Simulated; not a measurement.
AsRu (space group Fm-3m, No. 225): coordinates from a relaxation (final pressure about -15 GPa) with DFT, PAW plane waves, pbe; the starting structure was generated, so it need not be a known form of this composition.

```xyz
8
Lattice="5.3020 0.0000 0.0000 0.0000 5.3020 0.0000 0.0000 0.0000 5.3020" Properties=species:S:1:pos:R:3 pbc="T T T"
Ru    0.0000    0.0000    0.0000
As    2.6510    0.0000    0.0000
Ru    0.0000    2.6510    2.6510
As    2.6510    2.6510    2.6510
Ru    2.6510    0.0000    2.6510
As    0.0000    0.0000    2.6510
Ru    2.6510    2.6510    0.0000
As    0.0000    2.6510    0.0000
```

Bonds are taken as As–Ru below 3 Å. Simplification: prune 0- and 1-connected atoms, fold 2-connected ones into links.

What net does this leave?

The result is a uninodal 6-connected, three-periodic net: Ru and As are 6-connected nodes. It is the pcu net, known from NaCl, ReO3 and the B-X framework of perovskite. It is a single net, without interpenetration.

| node | links | point symbol | coordination sequence |
| --- | --- | --- | --- |
| Ru and As | 6 | 4^12.6^3 | 6 18 38 66 102 |

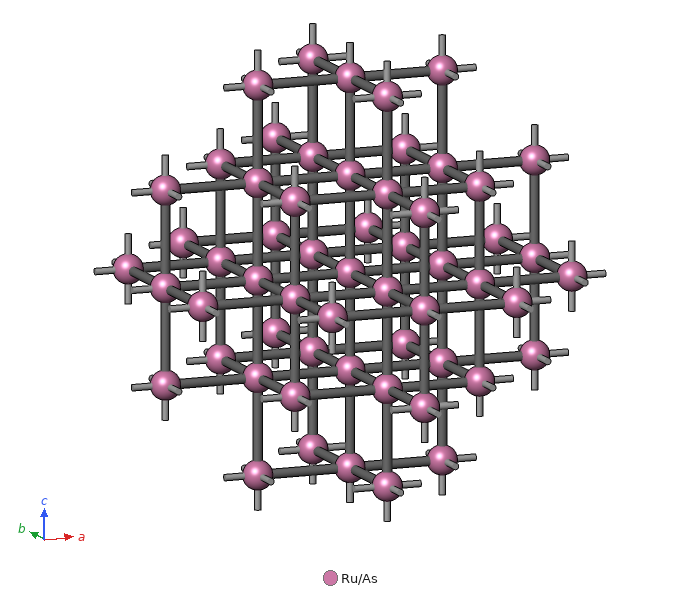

Nodes are coloured by topological kind. Short stubs are edges that leave the cut-out.

The run behind this (2 atoms in its input) took 6.2 s of wall time on 2 threads (processor not recorded). Launch command: `dft run input.yaml --threads 2 --pin off --max-ram 2560MiB --backend cpu --events-out ev --progress --plain --runs-dir out`. The program was a development build.
